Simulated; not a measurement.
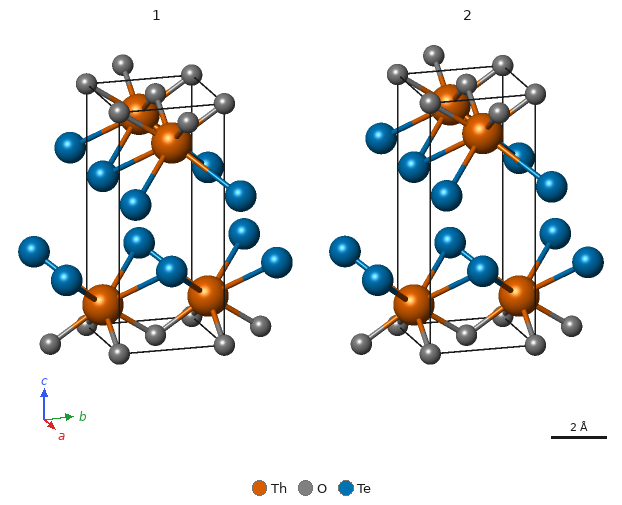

Two geometries of a crystal of ThTeO (built on the PbFCl type): one is the relaxed structure, the other was perturbed away from it. A ball-and-stick model of the cell of the calculation, seen slightly off an axis.

Theory: DFT PBE, spin-orbit coupling, plane waves, PAW. Set-up: plane-wave cutoff 420 eV; k-point mesh 8 × 8 × 4; occupations gaussian; smearing width 0.05 eV; spin-orbit.

> Which is the distorted one, and what does the distortion cost?

Structure 2 is the perturbed one. The volume is changed by +4.0 %. The cell's shape and the atoms are relaxed at that volume. The energy changes by less than 1 meV per atom. The pressure goes from 0.1 to −0.2 GPa. The drawn cell changes as follows: a = b 4.028 → 4.030 Å (0.0 %), c 9.183 → 9.542 Å (+3.9 %); the volume changes by +4.0 %. The largest moves relative to the cell, 0.11 Å, are those of Te atoms. Largest moves by element: Te 0.11 Å, Th 0.05 Å. O stays in place. Among the bonded contacts that change: Te–Th 3.289 → 3.295 Å. The space group stays P4/nmm (No. 129).

Time and hardware: two timed runs behind this (PBE fixed-volume relaxation with spin-orbit coupling; inputs of 6 atoms) took 2 min of wall time each, on 8 threads (processor not recorded). The program was a development build.
